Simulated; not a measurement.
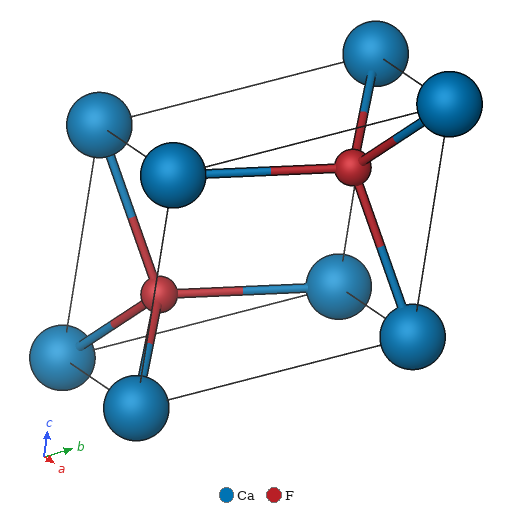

System: CaF₂, space group Fm-3m (No. 225) (cell built by us, not taken from a database). The picture shows the cell.

The given structure:
```yaml
crystal:
  lattice:
    - [0.00000, 2.82838, 2.82838]
    - [2.82838, 0.00000, 2.82838]
    - [2.82838, 2.82838, 0.00000]
  atoms:
    - { symbol: Ca, position: [0.00000, 0.00000, 0.00000] }
    - { symbol: F, position: [0.25000, 0.25000, 0.25000] }
    - { symbol: F, position: [0.75000, 0.75000, 0.75000] }
```

Computed with an electronic-structure code: Born effective charges by linear response at the zone centre, in units of the proton charge, Cartesian axes of the given cell; DFT, r2SCAN, plane waves, PAW. Level: r2SCAN, no spin polarisation.

```csv
setting,value
periodic directions,3
potentials,PAW
wave cutoff,500 eV
k mesh,6×6×6
```

Describe the result: the mean Born effective charge of each atom. The cases: Ca; F 1; F 2.

The largest in size is that of Ca, 2.33 e, and the charges add up to 0.00 e. The charges are isotropic.

```tsv
atom	mean Born effective charge (e)
Ca	2.325
F 1	-1.163
F 2	-1.163
```

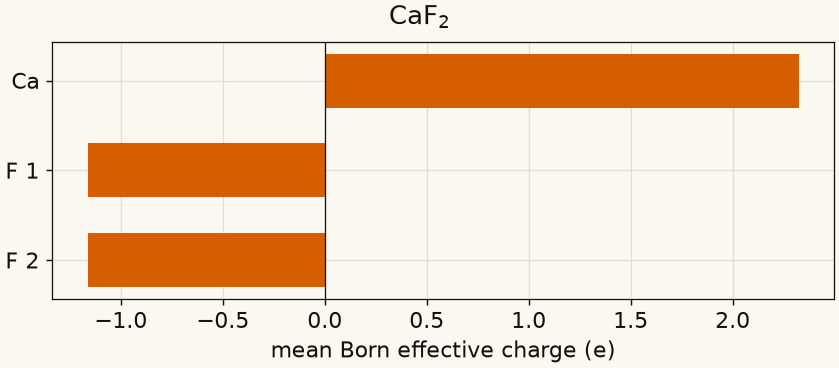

Time and hardware: the run behind this (3 atoms in its input) needed 5.6 s of wall time on 2 threads of AMD EPYC 7R13 (Zen 3), with a peak memory of 0.87 GiB. Command: `dft run input.yaml --threads 2 --pin off --max-ram 20275MiB --backend cpu --events-out ev --progress --plain --runs-dir out`. The host was shared with other jobs. The program was a development build.
